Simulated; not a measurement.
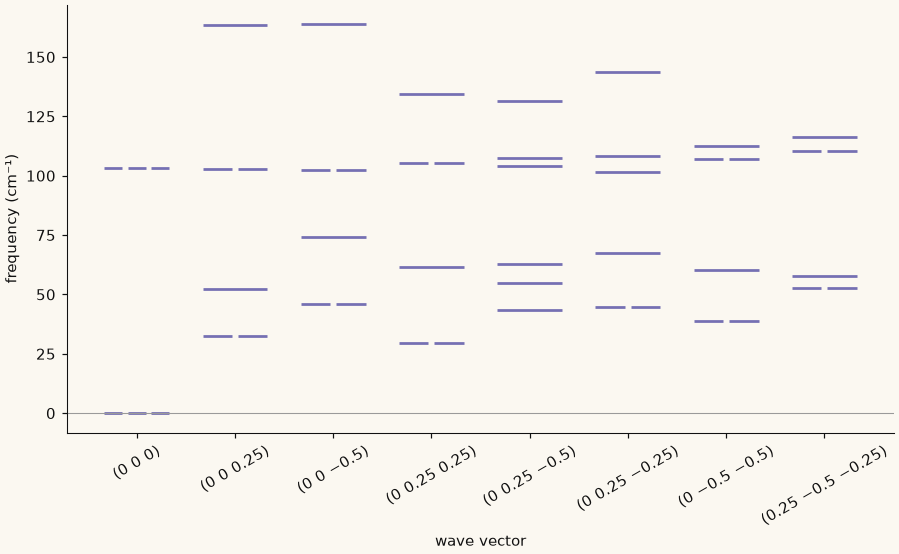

The figure shows the phonon frequencies at several wave vectors (in fractions of the reciprocal vectors of the given cell). Imaginary frequencies are drawn as negative.

How it was computed, with an electronic-structure code: harmonic phonon frequencies at the irreducible points of a q mesh with atoms at rest in the given cell, q in fractions of the reciprocal cell vectors, no long-range term at q = 0, imaginary frequencies are negative, the first points where there are many; plane waves with PAW datasets. Level: PBE, no spin polarisation.

> For which of these solids was it computed?
A. Li₃BrO, Pm-3m (No. 221), 12.7 Å³/atom
B. NaI, Fm-3m (No. 225), 34.8 Å³/atom
C. Be₅Au, F-43m (No. 216), 9.5 Å³/atom

B, NaI: modes from 0.0 to 163.9 cm⁻¹. The others give: Li₃BrO, modes from 0.0 to 556.6 cm⁻¹; Be₅Au, modes from 0.0 to 797.2 cm⁻¹.

For Be₅Au, limits of the calculation: metal sensitive to the k mesh.

Timing: 3 timed runs behind this (PBE phonon) needed 5.6 to 13 min of wall time each, on one thread of Intel Xeon at 2.5 GHz (Skylake/Cascade Lake) or Intel Xeon at 2.7 GHz. The hosts were shared, and the program was a development build.
